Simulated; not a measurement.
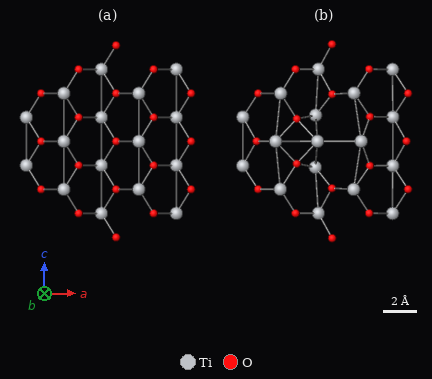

Left: perfect TiO2. Right: the same region with one point defect, after relaxing the atoms in a supercell of 72 sites. Style: ball-and-stick. Shown: the atoms within 6.0 Å of one point, in a slice 3.4 Å thick across the line of sight, along the b axis.

Computed with DFT, PBEsol, PAW, plane waves. Set-up: plane-wave cutoff 420 eV; k-point mesh 1 × 1 × 1; mesh shifted by (0.25, 0.25, 0.25); collinear spin. Fermi-Dirac smearing of 0.01 eV. A uniform background neutralises the charged cell. The axes drawn are those of the host's conventional cell.

### What kind of defect was made?

An oxygen atom is replaced by titanium.

The charge state of the cell is +2.

### How does the lattice respond?

In the host the O atom has 3 Ti at 1.94 to 1.98 Å; the Ti atom ends with 5 O at 1.91 to 2.02 Å. Of the host's atoms, a titanium atom moves furthest from its site, by 0.39 Å. The Ti atom itself moves about 1.60 Å from where it was put, the exact value depending on how a shift of the host is counted. The cell's net moment is 2.00 μB.

Limits of the set-up: the cell is charged, on a uniform background, and energies carry no finite-size correction.

The PBEsol relaxation behind this (72 atoms in its input) took 42 s of wall time on one NVIDIA GB300 GPU, with 8 threads of Arm Neoverse V2. Launch command: `dft run in.yaml --threads 8 --pin off --max-ram 118750MiB --runs-dir r --events-out ev --progress --plain --backend cuda --devices 0,`. The machine was shared with other jobs. The program was a development build.
